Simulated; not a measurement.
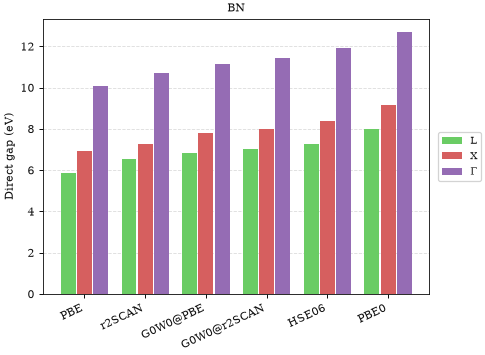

Direct gap at each named k point, by several methods on one cell of rocksalt BN, space group Fm-3m, 2 atoms in the primitive cell, relaxed with r2SCAN; cubic a = 3.492 Å. All runs are without spin-orbit coupling and carry no moments. The cell is at 4 GPa in PBE. The smallest gap is indirect or lies off these points.

Does G0W0@r2SCAN open these direct gaps by one amount over r2SCAN?

Answer. The shifts are +0.47 eV at L, +0.73 eV at X and +0.71 eV at Γ, and at points that aren't plotted +0.97 eV (W): over the named points that both runs hold, a spread of 0.50 eV on a mean of 0.72 eV, so one shift doesn't describe them.

How do the methods rank at L?

Answer. From low to high: PBE 5.86, r2SCAN 6.54, G0W0@PBE 6.84, G0W0@r2SCAN 7.01, HSE06 7.25, PBE0 7.98 eV.

| method | program | L (eV) | X (eV) | Γ (eV) |
| --- | --- | --- | --- | --- |
| PBE | unnamed code | 5.86 | 6.90 | 10.09 |
| r2SCAN | unnamed code | 6.54 | 7.25 | 10.71 |
| G0W0@PBE | unnamed code | 6.84 | 7.81 | 11.14 |
| G0W0@r2SCAN | unnamed code | 7.01 | 7.98 | 11.42 |
| HSE06 | unnamed code | 7.25 | 8.40 | 11.90 |
| PBE0 | unnamed code | 7.98 | 9.16 | 12.69 |

Settings. PBE: built-in PAW set, 12×12×12 k mesh, 420 eV cutoff, Fermi-Dirac smearing of 0.02 eV. r2SCAN: built-in PAW set, 12×12×12 k mesh, 500 eV cutoff, fixed occupations. G0W0@PBE: PBE, built-in PAW set, 8×8×8 k mesh, 420 eV cutoff, fixed occupations, G0W0 with empty bands 44, screening cutoff 150 eV and frequency treatment contour deformation. G0W0@r2SCAN: r2SCAN, built-in PAW set, 8×8×8 k mesh, 500 eV cutoff, fixed occupations, G0W0 with empty bands 58, screening cutoff 180 eV and frequency treatment contour deformation. HSE06: built-in PAW set, 8×8×8 k mesh, 420 eV cutoff, fixed occupations. PBE0: built-in PAW set, 8×8×8 k mesh, 420 eV cutoff, fixed occupations.

These are six of the 11 methods that were run on this cell. The usual form of BN is layered hexagonal. r2SCAN, G0W0@r2SCAN, HSE06 and PBE0: the PAW data sets were made with another functional. LDA, GGA and most meta-GGA functionals understate gaps. G0W0@PBE and G0W0@r2SCAN: the k mesh is thin for GW. HSE06 and PBE0: the k mesh is thin for exact exchange. Over all k points computed the smallest gap is 1.20 eV in PBE, 1.34 eV in r2SCAN, 1.88 eV in G0W0@PBE, 1.97 eV in G0W0@r2SCAN, 2.18 eV in HSE06 and 2.92 eV in PBE0. The GW runs differ in bands or cutoffs. The GW values are at finite bands, cutoffs and mesh, short of the basis limit.

Run times: 6 timed runs behind this (inputs of 2 atoms) took 0.71 to 18 s of wall time each (median 15 s), on 2 to 4 threads of various AMD EPYC and Arm Neoverse processors, plus one NVIDIA H100 GPU for one of the runs. Of these: PBE single point, 0.71 s on 4 threads; r2SCAN single point, 1.1 s on 4 threads; HSE06 single point, 18 s on 4 threads; PBE0 single point, 18 s on 2 threads. Launch command of the longest: `dft run input.yaml --threads 2 --pin off --max-ram 2211MiB --backend cpu --events-out ev --progress --plain --runs-dir out`. Each time covers all that its run computed. The hosts were shared with other jobs. The program was a development build.
